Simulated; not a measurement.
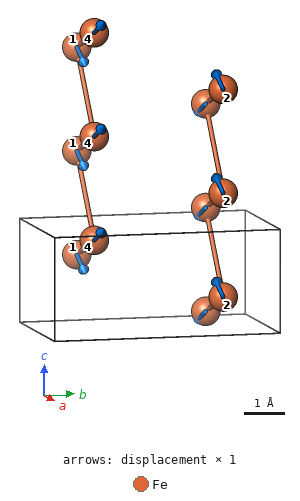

This is a relaxation of solid Fe (built on the N_62 type) (coarse preliminary run). The starting structure is drawn; blue arrows show the displacements (the part carried along by the change of the cell is left out), at their true length.

A ball-and-stick model of the cell of the calculation, repeated 1 × 1 × 3 with one cell outlined, seen slightly off an axis.

Case: N type (Pnma, No. 62).

Method: DFT PBE, scalar-relativistic, plane waves, PAW. (plane-wave cutoff 420 eV; k-point mesh 6 × 4 × 6; occupations gaussian; smearing width 0.1 eV; collinear spin; cell and atoms relaxed; force threshold 0.04 eV/Å; at most 70 steps)

> What happened in the run?

The largest moves relative to the cell, 1.00 Å, are those of Fe atoms. Cell: a 3.533 → 4.012 Å (+13.5 %), b 5.858 → 4.015 Å (−31.5 %), c 2.635 → 2.816 Å (+6.9 %). Volume −16.8 %. Among the contacts that change: Fe–Fe 3.598 → 2.452 Å, Fe–Fe 1.868 → 2.451 Å, Fe–Fe 2.689 → 2.451 Å, Fe–Fe 2.635 → 2.816 Å. New near contacts form: Fe–Fe (3.60 → 2.45 Å). Among the angles between lasting bonds that change: Fe–Fe–Fe 142.1° → 109.9°, Fe–Fe–Fe 150.0° → 180.0°, Fe–Fe–Fe 82.1° → 109.9°. The space group (tolerance 0.01 Å) goes from Pnma (No. 62) to I4/mmm (No. 139). Over 12 accepted moves (14 points after the start) the energy falls by 1949 meV per atom. Largest force component: 3.7 eV/Å at the start, 0.00061 eV/Å at the end. The pressure goes from 16.93 to 0.05 GPa. The SCF was repeated twice at an unchanged geometry on a basis and grid sized afresh for the cell, which shifted the energy by 6.1 meV per atom at most.

Limits of the set-up: the k-point mesh may be coarse for a cell with partly filled bands.

The PBE cell relaxation behind this (4 atoms in its input) took 3.8 min (wall time) on one thread (processor not recorded). The program was a development build.
